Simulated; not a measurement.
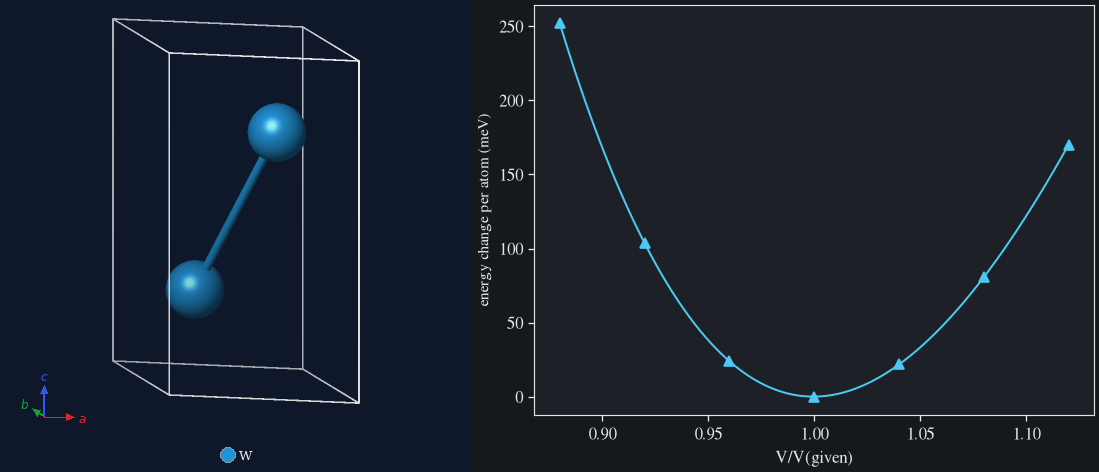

The picture above shows the energy change per atom against V/V(given) for W, space group P6_3/mmc (No. 194). The conventional cell is drawn beside the plot.

Structure:
```yaml
crystal:
  lattice:
    - [2.78508, 0.00000, 0.00000]
    - [-1.39254, 2.41195, 0.00000]
    - [0.00000, 0.00000, 4.96705]
  atoms:
    - { symbol: W, position: [0.33333, 0.66667, 0.25000] }
    - { symbol: W, position: [0.66667, 0.33333, 0.75000] }
```

Method: plane-wave DFT, scalar-relativistic PAW made under PBE with cores redone for the functional, no dispersion; the given relaxed cell is scaled uniformly, energy at zero smearing counts from the unscaled cell, pressure at the given Fermi-Dirac smearing is positive in compression. Level: revPBE, no spin polarisation.

```tsv
setting	value
wave cutoff	420 eV
smearing width	0.1 eV
k mesh	15×15×7
```

V(given) is 16.68 Å³/atom.

From this curve and the settings, what does the calculation give for the pressure at the same points?

The pressure falls from 45.17 GPa at V/V(given) 0.88 to −24.47 GPa at 1.12, and changes sign near 1.00.

```json
{"V/V(given)": "0.88", "pressure (GPa)": "45.17"}
{"V/V(given)": "0.92", "pressure (GPa)": "26.98"}
{"V/V(given)": "0.96", "pressure (GPa)": "12.14"}
{"V/V(given)": "1.00", "pressure (GPa)": "0.02"}
{"V/V(given)": "1.04", "pressure (GPa)": "-9.87"}
{"V/V(given)": "1.08", "pressure (GPa)": "-17.93"}
{"V/V(given)": "1.12", "pressure (GPa)": "-24.47"}
```

Time and hardware: 7 timed runs behind this (revPBE equation of state; inputs of 2 atoms) needed 1.4 to 2.4 s of wall time each (median 1.6 s), on 2 threads of Arm Neoverse V1. The hosts were shared with other jobs. The program was a development build.
